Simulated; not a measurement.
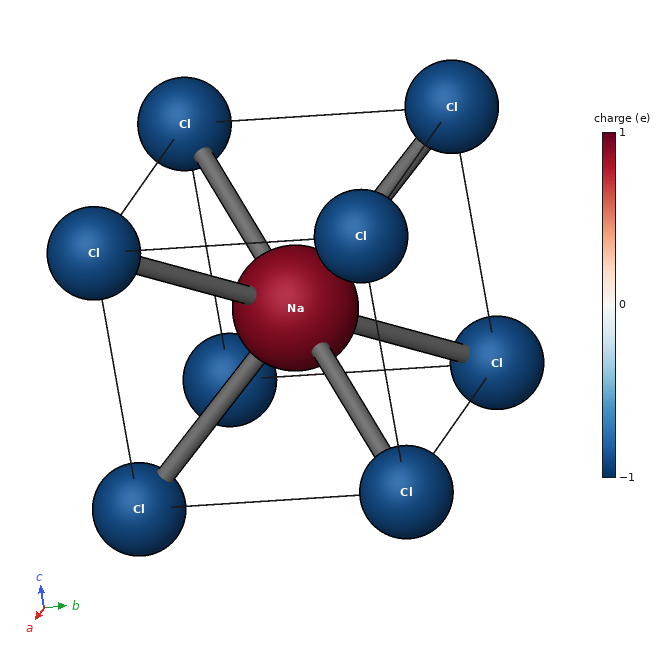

This ball-and-stick model is shown slightly off an axis. One simulation cell is framed, with atoms on its boundary repeated. The atoms of this NaCl cell are coloured by their Bader charge.

Run with DFT r2SCAN, scalar-relativistic, plane waves, PAW and these settings: E_cut = 500 eV, an 8×8×8 grid in reciprocal space, Gaussian smearing of 0.02 eV, no spin polarisation.

Give the charges by element.

Answer. Most positive: Na; most negative: Cl. Charges: about Na +0.9 e; Cl -0.9 e.

Origin of the cell: a structure type filled with these elements by a generator (whether the compound takes this form wasn't checked). Earlier steps of the study may have refined or changed the cell and positions. The program was used for an electronic-structure calculation on it.

Timing: the r2SCAN single point behind this (2 atoms in its input) needed 14 s on one thread of Arm Neoverse V1, with a peak memory of 0.39 GiB. The host was shared with other jobs. The program was a development build.
